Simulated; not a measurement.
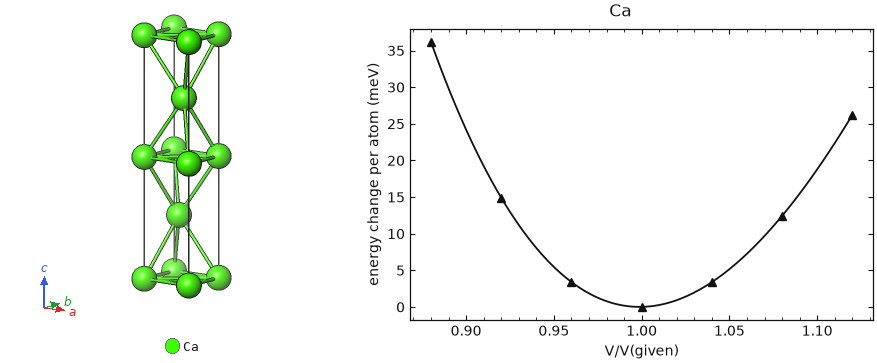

The figure shows the energy change per atom against V/V(given) for Ca, space group P6_3/mmc (No. 194). The conventional cell is drawn beside the plot.

Starting cell:
```yaml
crystal:
  lattice:
    - [3.91931, 0.00000, 0.00000]
    - [-1.95965, 3.39422, 0.00000]
    - [0.00000, 0.00000, 12.84375]
  atoms:
    - { symbol: Ca, position: [0.00000, 0.00000, 0.00000] }
    - { symbol: Ca, position: [0.00000, 0.00000, 0.50000] }
    - { symbol: Ca, position: [0.33333, 0.66667, 0.25000] }
    - { symbol: Ca, position: [0.66667, 0.33333, 0.75000] }
```

How it was computed, with an electronic-structure code: plane-wave DFT, scalar-relativistic PAW made under PBE with cores redone for the functional, no dispersion; the given relaxed cell is scaled uniformly, energy at zero smearing counts from the unscaled cell, pressure at the given Fermi-Dirac smearing is positive in compression. Level: BLYP, no spin polarisation.

- wave cutoff: 420 eV
- smearing width: 0.1 eV
- k mesh: 11×11×3

V(given) is 42.72 Å³/atom.

From this curve and the settings, what does the calculation give for the pressure at the same points?

The pressure falls from 2.55 GPa at V/V(given) 0.88 to −1.47 GPa at 1.12, and changes sign near 1.00.

```csv
V/V(given),pressure (GPa)
0.88,2.55
0.92,1.55
0.96,0.71
1.00,0.01
1.04,-0.57
1.08,-1.06
1.12,-1.47
```

Cost: 7 timed runs behind this (BLYP equation of state; inputs of 4 atoms) took 5.1 to 5.9 s of wall time each (median 5.6 s), on 2 threads (processor not recorded). The program was a development build.
